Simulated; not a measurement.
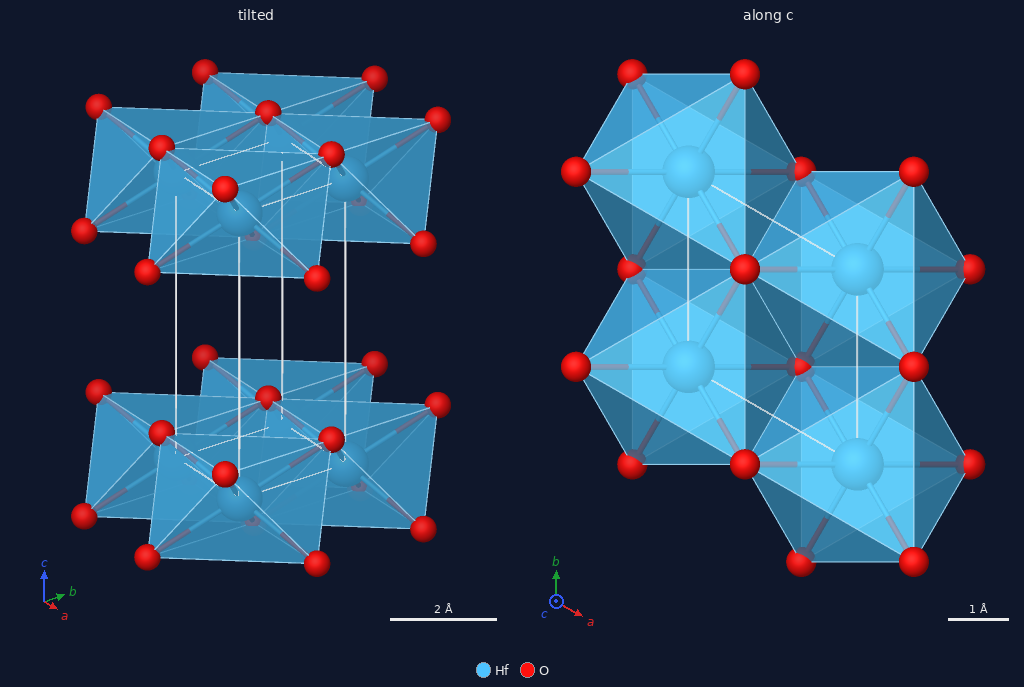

The image is a polyhedral drawing of a crystal, viewed slightly off an axis and along the c axis. The conventional unit cell is drawn as a box. Some neighbours outside the box are added.

HfO2, cadmium iodide (CdI₂, 1T) type, space group P-3m1 (No. 164), a = 3.252 Å, b = 3.252 Å, c = 5.602 Å, α = 90.00°, β = 90.00°, γ = 120.00°. The structure comes from a structure type filled with these elements by a generator (whether the compound takes this form wasn't checked). Earlier steps of the study may have refined or changed the cell and positions. A calculation with the program used it as input.

This one geometry was computed with an electronic-structure code (DFT, plane waves, PAW) at six levels of theory: r2SCAN, PBE, LDA, PBE with spin-orbit coupling, PBEsol and HSE06.

> Which level gives the highest pressure at this volume, and what does that say about its equilibrium volume?

Highest: PBE (0.0 GPa) and PBE with spin-orbit coupling (-0.2 GPa), which points to the largest equilibrium volume. Lowest, with the smallest volume: LDA (-8.1 GPa). Levels within 0.5 GPa of each other can't be told apart.

> How does the band gap change with the level of theory?

LDA: a gap of 4.60 eV on the k-mesh; PBEsol: a gap of 4.69 eV on the k-mesh; PBE with spin-orbit coupling: a gap of 4.75 eV on the k-mesh; PBE: a gap of 4.76 eV, indirect; r2SCAN: a gap of 5.28 eV on the k-mesh; HSE06: a gap of 6.41 eV on the k-mesh.

> Collect the results in a table.

| level | cutoff (eV) | k-mesh of the run's cell | gap (eV) | pressure (GPa) |
| --- | --- | --- | --- | --- |
| r2SCAN | 500 | 12×12×6 | 5.28 | -3.4 |
| PBE | 420 | 12×12×6 | 4.76 | 0.0 |
| LDA | 420 | 12×12×6 | 4.60 | -8.1 |
| PBE with spin-orbit coupling | 420 | 12×12×6 | 4.75 | -0.2 |
| PBEsol | 420 | 12×12×6 | 4.69 | -4.2 |
| HSE06 | 420 | 6×6×4 | 6.41 | -3.4 |

Gaps are taken on the k-mesh, the band path or extra points of each run.

Wall times with 3 atoms in the input: LDA single point, 3.8 s; PBEsol single point, 4.1 s; r2SCAN single point, 12 s; PBE single point, 24 s; HSE06 single point, 34 s; PBE single point with spin-orbit coupling, 35 s. They ran on 2 threads of Arm Neoverse V2. Launch command: `dft run input.yaml --threads 2 --pin off --max-ram 2662MiB --backend cpu --events-out ev --progress --plain --runs-dir out`. Each time covers all that its run computed. The hosts were shared with other jobs. The program was a development build.
